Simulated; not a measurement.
## Electronic structure of Ni₃O in real space

Input file:

```
crystal:
  lattice:
    - [4.38893834, 0.0, 0.0]
    - [0.0, 4.38893834, 0.0]
    - [0.0, 0.0, 4.38893834]
  atoms:
    - { symbol: Ni, position: [0.25, 0.0, 0.5], spin: 1.03 }
    - { symbol: Ni, position: [0.5, 0.75, 0.0], spin: 1.03 }
    - { symbol: Ni, position: [0.75, 0.0, 0.5], spin: 1.03 }
    - { symbol: Ni, position: [0.5, 0.25, 0.0], spin: 1.03 }
    - { symbol: Ni, position: [0.0, 0.5, 0.75], spin: 1.03 }
    - { symbol: Ni, position: [0.0, 0.5, 0.25], spin: 1.03 }
    - { symbol: O, position: [0.0, 0.0, 0.0], spin: 0.29 }
    - { symbol: O, position: [0.5, 0.5, 0.5], spin: 0.29 }
basis:
  ecutwfc: 420
kpoints:
  mp_grid: { grid: [8, 8, 8] }
hamiltonian:
  xc: pbe
scf:
  occupations: { method: gaussian, width: 0.1 }
output:
  forces: true
  stress: true
  eigenvalues: true
  populations: true
  write_density: true
  write_potential: true
  elf: true
  volumetric_format: npy
magnetization:
  spin_polarized: true
relax:
  adjacent_minimum: "off"
  f_tol: 0.01
  max_steps: 80
  cell: { stress_tol: 0.05 }
```

Run with:

```sh
dft run input.yaml --threads 1 --pin off --max-ram 2560MiB --backend cpu --events-out ev --progress --plain --runs-dir out
```

Below, planes, directions and counts refer to the conventional cell (a = 4.41 Å, b = 4.41 Å, c = 4.41 Å, α = 90.00°, β = 90.00°, γ = 90.00°).

The fields are those of the run's last geometry, not of the input's.

Space group Pm-3n; a structure generated by program, which may or may not match a known phase; spin-polarised.

Theory: DFT PBE, scalar-relativistic, plane waves, PAW.

Core electrons are frozen (PAW), and the valence fields are smoothed inside the atomic spheres.

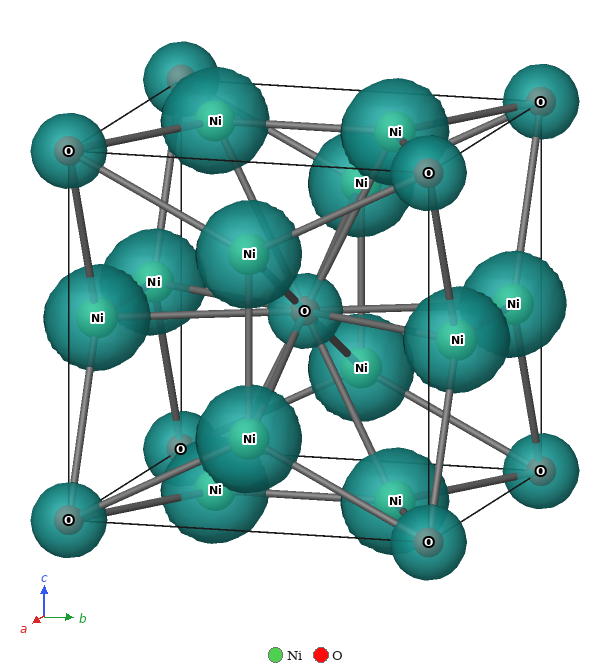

Figure 1. Isosurfaces of the spin density at +0.2 (teal) and −0.2 e/Å³ (pink), seen slightly off an axis. Sticks mark near contacts.

Question: Where is the spin, and how is it ordered?

Answer: The largest spin moments sit on Ni: +0.9 μB (×6) in one cell of 8 atoms, with smaller moments on other sites: O (up to +0.26 μB): parallel moments (a ferromagnetic arrangement) in this solution. The cell of the calculation (8 atoms) carries 5.9 μB of net spin moment. Only one sign reaches the isovalue.

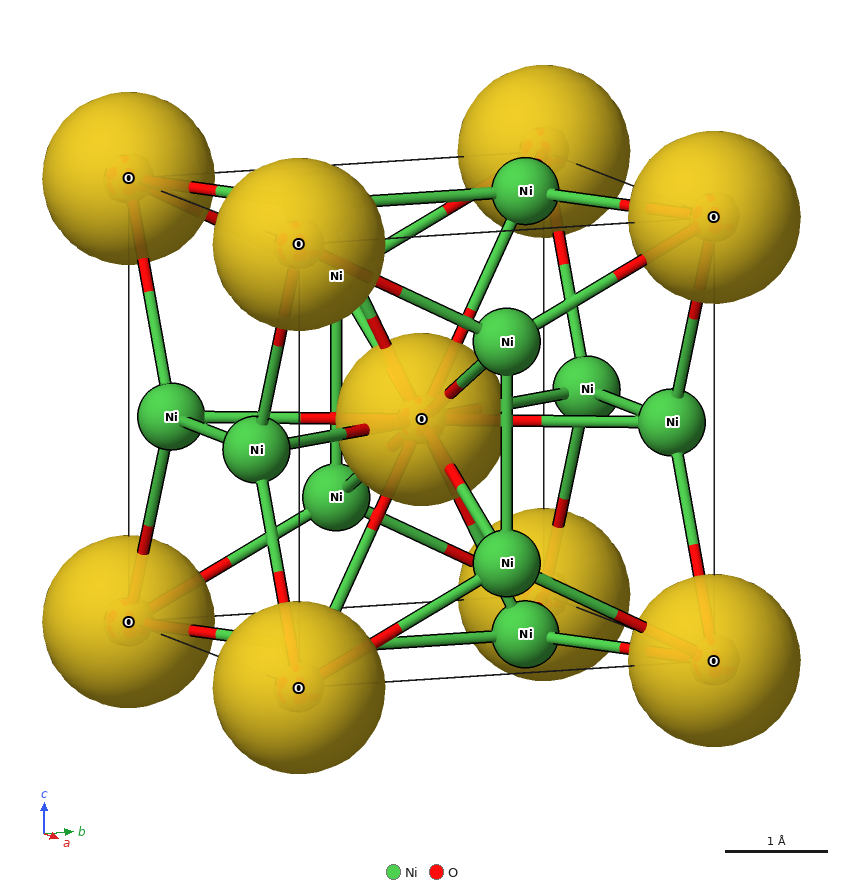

Figure 2. Isosurface of the electron localisation function at 0.6 (yellow), seen slightly off an axis. Core shells and regions of very low density are left out. Sticks mark near contacts.

Question: Where are the electrons localised?

Answer: The ELF exceeds this value in two regions wrapped around O (the valence shell of each), counted in one cell of 8 atoms. Any copies at cell faces, edges or corners count once. Along the contacts the grid gives the following. Ni–Ni (2.21 Å): the ELF is about 0.20 at the midpoint; no localised pair shows between them. Ni–O (2.47 Å): the ELF is about 0.10 at the midpoint: no shared electron pair shows on this line.

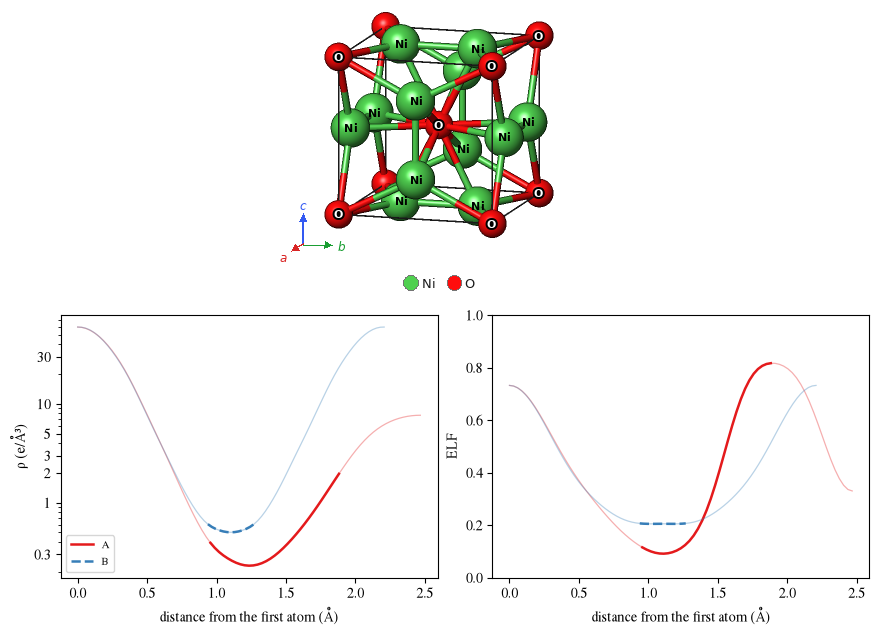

Figure 3. Valence charge density (pseudo) and ELF along straight lines between neighbouring atoms. Thin, pale parts lie inside the atomic spheres. The structure is drawn too.

Question: Which curve belongs to which contact (Ni–Ni and Ni–O)? The first atom named is at distance zero.

Answer: Curve A: Ni–O (2.47 Å): ρ at the midpoint is about 0.23 e/Å³; the ELF is about 0.10 at the midpoint; no shared electron pair shows on this line. Curve B: Ni–Ni (2.21 Å): the density is about 0.5 e/Å³ at the midpoint; the ELF is about 0.20 at the midpoint: no shared electron pair shows on this line.

Question: Metal or insulator at this level of theory?

Answer: It has no gap at the Fermi level in this calculation; for some compounds with open d or f shells that is a failure of the functional, or of the magnetic order tried, and not a property.

The PBE cell relaxation behind this (8 atoms in its input) needed 7.5 min on one thread of Intel Xeon at 2.5 GHz (Skylake/Cascade Lake), with a peak memory of 0.68 GiB. The host was shared, so the time is rough. The program was a development build.
